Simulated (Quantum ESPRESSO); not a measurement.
# Run report: TiMo, single-point calculation (part 1 of 2)

- system: TiMo (Pm-3m, 2 atoms in the cell)
- method: Kohn-Sham DFT of a periodic cell, PBEsol, PseudoDojo 0.4.1 SR PBEsol standard, no spin polarisation (Quantum ESPRESSO 7.5)

The structure was built on a prototype by a generator; it need not be a known phase. The volume is scaled by 1.06.

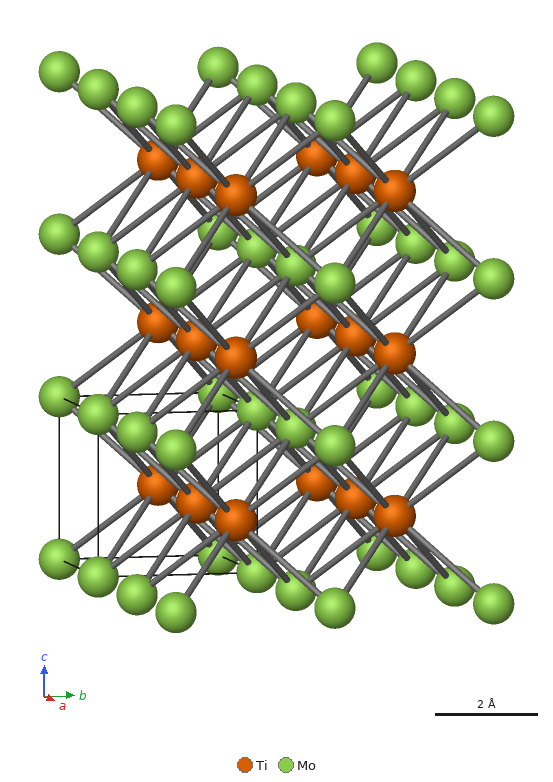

Fig. 1: The input geometry (ball-and-stick view of the cell of the calculation, repeated 3 × 2 × 3, seen slightly off an axis).

**The input**
```
&CONTROL
  calculation = 'scf'
  prefix = 'pwscf'
  outdir = './tmp'
  pseudo_dir = './pseudo'
  tprnfor = .true.
  tstress = .true.
  disk_io = 'nowf'
/
&SYSTEM
  ibrav = 0
  nat = 2
  ntyp = 2
  ecutwfc = 84
  nbnd = 20
  occupations = 'smearing'
  smearing = 'fd'
  degauss = 0.00367493
/
&ELECTRONS
  conv_thr = 4d-10
  electron_maxstep = 120
  mixing_beta = 0.5
/
ATOMIC_SPECIES
Ti    47.8670 Ti.upf
Mo    95.9500 Mo.upf
CELL_PARAMETERS angstrom
   3.2269828178    0.0000000000    0.0000000000
   0.0000000000    3.2269828178    0.0000000000
   0.0000000000    0.0000000000    3.2269828178
ATOMIC_POSITIONS crystal
Ti     0.5000000000    0.5000000000    0.5000000000
Mo     0.0000000000    0.0000000000    0.0000000000
K_POINTS automatic
8 8 8 0 0 0
```

Machine: 1 thread of Arm Neoverse V1, 24 GiB of memory available, shared host.

Launched with:
```bash
OMP_NUM_THREADS=1 pw.x -in pw.in > pw.out
```

**The program's output**
```
This program is part of the open-source Quantum ESPRESSO suite
     for quantum simulation of materials; please cite
         "P. Giannozzi et al., J. Phys.:Condens. Matter 21 395502 (2009);
         "P. Giannozzi et al., J. Phys.:Condens. Matter 29 465901 (2017);
         "P. Giannozzi et al., J. Chem. Phys. 152 154105 (2020);
          URL
     in publications or presentations arising from this work. More details at

     Message from routine setup:
     using ibrav=0 with symmetry is DISCOURAGED, use correct ibrav instead

     G-vector sticks info
     --------------------
     sticks:   dense  smooth     PW     G-vecs:    dense   smooth      PW
     Sum         989     989    293                23583    23583    3887

     Using Slab Decomposition

     bravais-lattice index     =            0
     lattice parameter (alat)  =       6.0981  a.u.
     unit-cell volume          =     226.7705 (a.u.)^3
     number of atoms/cell      =            2
     number of atomic types    =            2
     number of electrons       =        26.00
     number of Kohn-Sham states=           20
     kinetic-energy cutoff     =      84.0000  Ry
     charge density cutoff     =     336.0000  Ry
     scf convergence threshold =      4.0E-10
     mixing beta               =       0.5000
     number of iterations used =            8  plain     mixing
     Exchange-correlation= PBESOL
                           (   1   4  10   8   0   0   0)

     celldm(1)=   6.098114  celldm(2)=   0.000000  celldm(3)=   0.000000
     celldm(4)=   0.000000  celldm(5)=   0.000000  celldm(6)=   0.000000

     crystal axes: (cart. coord. in units of alat)
               a(1) = (   1.000000   0.000000   0.000000 )
               a(2) = (   0.000000   1.000000   0.000000 )
               a(3) = (   0.000000   0.000000   1.000000 )

     reciprocal axes: (cart. coord. in units 2 pi/alat)
               b(1) = (  1.000000  0.000000  0.000000 )
               b(2) = (  0.000000  1.000000  0.000000 )
               b(3) = (  0.000000  0.000000  1.000000 )

     PseudoPot. # 1 for Ti read from file:
     Ti.upf
     Pseudo is Norm-conserving + core correction, Zval = 12.0
     Generated using ONCVPSP code by D. R. Hamann
     Using radial grid of 1586 points,  6 beta functions with:
                l(1) =   0
                l(2) =   0
                l(3) =   1
                l(4) =   1
                l(5) =   2
                l(6) =   2

     PseudoPot. # 2 for Mo read from file:
     Mo.upf
     Pseudo is Norm-conserving + core correction, Zval = 14.0
     Generated using ONCVPSP code by D. R. Hamann
     Using radial grid of 1640 points,  6 beta functions with:
                l(1) =   0
                l(2) =   0
                l(3) =   1
                l(4) =   1
                l(5) =   2
                l(6) =   2

     atomic species   valence    mass     pseudopotential
     Ti               12.00    47.86700     Ti( 1.00)
     Mo               14.00    95.95000     Mo( 1.00)

     48 Sym. Ops., with inversion, found

   Cartesian axes

     site n.     atom                  positions (alat units)
         1        Ti     tau(   1) = (   0.5000000   0.5000000   0.5000000  )
         2        Mo     tau(   2) = (   0.0000000   0.0000000   0.0000000  )

     number of k points=    35  Fermi-Dirac smearing, width (Ry)=  0.0037
                       cart. coord. in units 2pi/alat
        k(    1) = (   0.0000000   0.0000000   0.0000000), wk =   0.0039062
        k(    2) = (   0.0000000   0.0000000   0.1250000), wk =   0.0234375
        k(    3) = (   0.0000000   0.0000000   0.2500000), wk =   0.0234375
        k(    4) = (   0.0000000   0.0000000   0.3750000), wk =   0.0234375
        k(    5) = (   0.0000000   0.0000000  -0.5000000), wk =   0.0117188
        k(    6) = (   0.0000000   0.1250000   0.1250000), wk =   0.0468750
        k(    7) = (   0.0000000   0.1250000   0.2500000), wk =   0.0937500
        k(    8) = (   0.0000000   0.1250000   0.3750000), wk =   0.0937500
        k(    9) = (   0.0000000   0.1250000  -0.5000000), wk =   0.0468750
        k(   10) = (   0.0000000   0.2500000   0.2500000), wk =   0.0468750
        k(   11) = (   0.0000000   0.2500000   0.3750000), wk =   0.0937500
        k(   12) = (   0.0000000   0.2500000  -0.5000000), wk =   0.0468750
        k(   13) = (   0.0000000   0.3750000   0.3750000), wk =   0.0468750
        k(   14) = (   0.0000000   0.3750000  -0.5000000), wk =   0.0468750
        k(   15) = (   0.0000000  -0.5000000  -0.5000000), wk =   0.0117188
        k(   16) = (   0.1250000   0.1250000   0.1250000), wk =   0.0312500
        k(   17) = (   0.1250000   0.1250000   0.2500000), wk =   0.0937500
        k(   18) = (   0.1250000   0.1250000   0.3750000), wk =   0.0937500
        k(   19) = (   0.1250000   0.1250000  -0.5000000), wk =   0.0468750
        k(   20) = (   0.1250000   0.2500000   0.2500000), wk =   0.0937500
        k(   21) = (   0.1250000   0.2500000   0.3750000), wk =   0.1875000
        k(   22) = (   0.1250000   0.2500000  -0.5000000), wk =   0.0937500
        k(   23) = (   0.1250000   0.3750000   0.3750000), wk =   0.0937500
        k(   24) = (   0.1250000   0.3750000  -0.5000000), wk =   0.0937500
        k(   25) = (   0.1250000  -0.5000000  -0.5000000), wk =   0.0234375
        k(   26) = (   0.2500000   0.2500000   0.2500000), wk =   0.0312500
        k(   27) = (   0.2500000   0.2500000   0.3750000), wk =   0.0937500
        k(   28) = (   0.2500000   0.2500000  -0.5000000), wk =   0.0468750
        k(   29) = (   0.2500000   0.3750000   0.3750000), wk =   0.0937500
        k(   30) = (   0.2500000   0.3750000  -0.5000000), wk =   0.0937500
        k(   31) = (   0.2500000  -0.5000000  -0.5000000), wk =   0.0234375
        k(   32) = (   0.3750000   0.3750000   0.3750000), wk =   0.0312500
        k(   33) = (   0.3750000   0.3750000  -0.5000000), wk =   0.0468750
        k(   34) = (   0.3750000  -0.5000000  -0.5000000), wk =   0.0234375
        k(   35) = (  -0.5000000  -0.5000000  -0.5000000), wk =   0.0039062

     Dense  grid:    23583 G-vectors     FFT dimensions: (  36,  36,  36)

     Initial potential from superposition of free atoms

     starting charge      25.9972, renormalised to      26.0000
     Starting wfcs are   20 randomized atomic wfcs

     Self-consistent Calculation

     iteration #  1     ecut=    84.00 Ry     beta= 0.50
     Davidson diagonalization with overlap
     ethr =  1.00E-02,  avg # of iterations =  3.6

     total energy              =    -258.88313723 Ry
     estimated scf accuracy    <       0.56451159 Ry

     iteration #  2     ecut=    84.00 Ry     beta= 0.50
     Davidson diagonalization with overlap
     ethr =  2.17E-03,  avg # of iterations =  2.3

     total energy              =    -258.85861516 Ry
     estimated scf accuracy    <       2.72837574 Ry

     iteration #  3     ecut=    84.00 Ry     beta= 0.50
     Davidson diagonalization with overlap
     ethr =  2.17E-03,  avg # of iterations =  2.0

     total energy              =    -259.14602299 Ry
     estimated scf accuracy    <       0.01082718 Ry

     iteration #  4     ecut=    84.00 Ry     beta= 0.50
     Davidson diagonalization with overlap
     ethr =  4.16E-05,  avg # of iterations =  3.8

     total energy              =    -259.14428332 Ry
     estimated scf accuracy    <       0.02531766 Ry

     iteration #  5     ecut=    84.00 Ry     beta= 0.50
     Davidson diagonalization with overlap
     ethr =  4.16E-05,  avg # of iterations =  2.6

     total energy              =    -259.15051351 Ry
     estimated scf accuracy    <       0.00832146 Ry

     iteration #  6     ecut=    84.00 Ry     beta= 0.50
     Davidson diagonalization with overlap
     ethr =  3.20E-05,  avg # of iterations =  1.0

     total energy              =    -259.15000872 Ry
     estimated scf accuracy    <       0.00198940 Ry

     iteration #  7     ecut=    84.00 Ry     beta= 0.50
     Davidson diagonalization with overlap
     ethr =  7.65E-06,  avg # of iterations =  2.8

     total energy              =    -259.15030609 Ry
     estimated scf accuracy    <       0.00000190 Ry

     iteration #  8     ecut=    84.00 Ry     beta= 0.50
     Davidson diagonalization with overlap
     ethr =  7.32E-09,  avg # of iterations =  4.5

     total energy              =    -259.15030735 Ry
     estimated scf accuracy    <       0.00004203 Ry

     iteration #  9     ecut=    84.00 Ry     beta= 0.50
     Davidson diagonalization with overlap
     ethr =  7.32E-09,  avg # of iterations =  2.0

     total energy              =    -259.15030983 Ry
     estimated scf accuracy    <       0.00000164 Ry

     iteration # 10     ecut=    84.00 Ry     beta= 0.50
     Davidson diagonalization with overlap
     ethr =  6.29E-09,  avg # of iterations =  1.0

     total energy              =    -259.15030936 Ry
     estimated scf accuracy    <       0.00000096 Ry

     iteration # 11     ecut=    84.00 Ry     beta= 0.50
     Davidson diagonalization with overlap
     ethr =  3.68E-09,  avg # of iterations =  2.0

     total energy              =    -259.15030956 Ry
     estimated scf accuracy    <       0.00000005 Ry

     iteration # 12     ecut=    84.00 Ry     beta= 0.50
     Davidson diagonalization with overlap
     ethr =  1.99E-10,  avg # of iterations =  1.2

     total energy              =    -259.15030957 Ry
     estimated scf accuracy    <          2.2E-09 Ry

     iteration # 13     ecut=    84.00 Ry     beta= 0.50
     Davidson diagonalization with overlap
     ethr =  8.45E-12,  avg # of iterations =  2.5

     total energy              =    -259.15030957 Ry
     estimated scf accuracy    <          1.1E-09 Ry

     iteration # 14     ecut=    84.00 Ry     beta= 0.50
     Davidson diagonalization with overlap
     ethr =  4.18E-12,  avg # of iterations =  1.1

     End of self-consistent calculation

          k = 0.0000 0.0000 0.0000 (  2945 PWs)   bands (ev):

   -44.0209 -39.9281 -18.0838 -18.0838 -18.0838 -16.1856 -16.1856 -16.1856
    10.0023  12.8487  12.8487  16.4372  16.4372  16.4372  18.8260  18.8260
    20.3966  20.3966  20.3966  25.0602

          k = 0.0000 0.0000 0.1250 (  2946 PWs)   bands (ev):

   -44.0181 -39.9274 -18.1063 -18.0743 -18.0743 -16.2156 -16.1927 -16.1927
    10.2970  13.0043  13.0580  16.3959  16.3959  16.5566  18.5228  18.9339
    19.7879  19.7879  20.2148  24.1402

          k = 0.0000 0.0000 0.2500 (  2962 PWs)   bands (ev):

   -44.0113 -39.9256 -18.1603 -18.0508 -18.0508 -16.2873 -16.2102 -16.2102
    11.1104  13.4551  13.5549  16.3239  16.3239  16.9023  17.7293  18.7243
    18.7243  19.2134  19.7212  22.3430

          k = 0.0000 0.0000 0.3750 (  2922 PWs)   bands (ev):
```

Time and hardware: the PBEsol single point behind this (2 atoms in its input) took 35 s of wall time on one thread of Arm Neoverse V1. The machine was shared, so the time is rough.
